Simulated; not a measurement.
# ZrB: what the fields show

```yaml
crystal:
  lattice:
    - [3.65044, 0.00000, 0.00000]
    - [-1.82522, 3.16138, 0.00000]
    - [0.00000, 0.00000, 10.27895]
  atoms:
    - { symbol: Zr, position: [0.00000, 0.00000, 0.00000] }
    - { symbol: B, position: [0.66667, 0.33333, 0.14112] }
    - { symbol: Zr, position: [0.33333, 0.66667, 0.25000] }
    - { symbol: B, position: [0.66667, 0.33333, 0.35888] }
    - { symbol: Zr, position: [0.00000, 0.00000, 0.50000] }
    - { symbol: B, position: [0.33333, 0.66667, 0.64112] }
    - { symbol: Zr, position: [0.66667, 0.33333, 0.75000] }
    - { symbol: B, position: [0.33333, 0.66667, 0.85888] }
```

Space group P6₃/mmc; a generated structure, not necessarily the stable one.

All numbers below come from an electronic-structure code, DFT r2SCAN, scalar-relativistic, plane waves, PAW.

In a PAW calculation such maps are meaningful between the atoms, not at the nuclei.

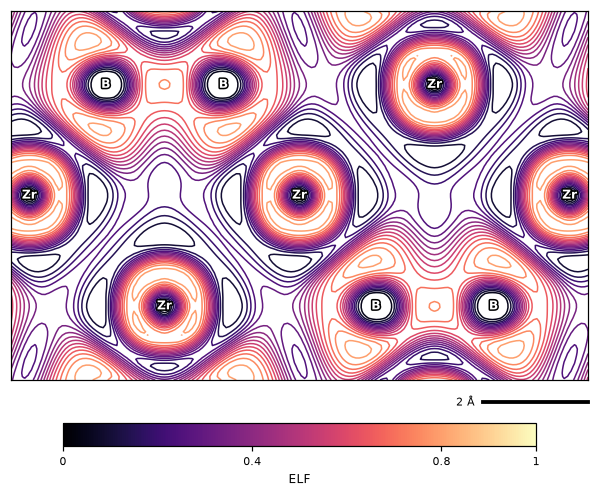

Figure 1. ELF on the (110) plane of the conventional cell.

What does the map show?

The plane passes through Zr and B nuclei.
Zr–B (2.56 Å): the ELF peaks at about 0.80 in the valence shell of B, 0.8 Å from its nucleus, and is about 0.25 at the midpoint.
The features right at Zr lie inside the PAW spheres, where the map follows smoothed inner orbitals and isn't to be read closely.

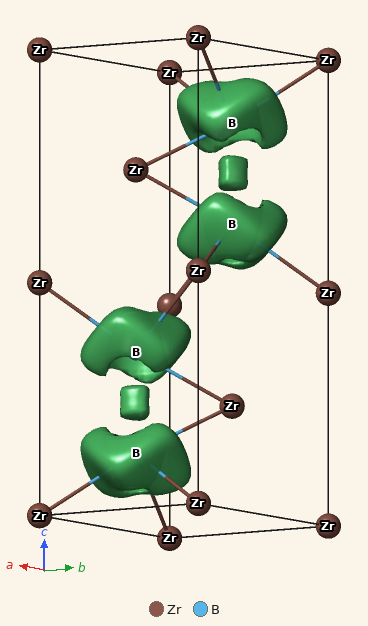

Figure 2. Isosurface of the electron localisation function at 0.7 (green), seen at an oblique angle. Core shells and regions of very low density are left out. Sticks mark near contacts.

Where are the electrons localised?

The surface consists of four regions wrapped around B (the valence shell of each) and two pockets between the atoms, centred on no nucleus (multi-centre or interstitial), counted in one cell of 8 atoms. Regions shared between cells count once.


Zr–B (2.39 Å): the ELF peaks at about 0.65 in the valence shell of B, 0.7 Å from its nucleus, and is about 0.20 at the midpoint.

Does the calculation give a band gap?

It has no gap at the Fermi level at this level of theory.

Timing: the r2SCAN cell relaxation behind this (8 atoms in its input) took 2.9 min on one thread of Intel Xeon Platinum 8488C (Sapphire Rapids), with a peak memory of 0.79 GiB. Command: `dft run input.yaml --threads 1 --pin off --max-ram 2560MiB --backend cpu --events-out ev --progress --plain --runs-dir out`. The host was shared, and the program was a development build.
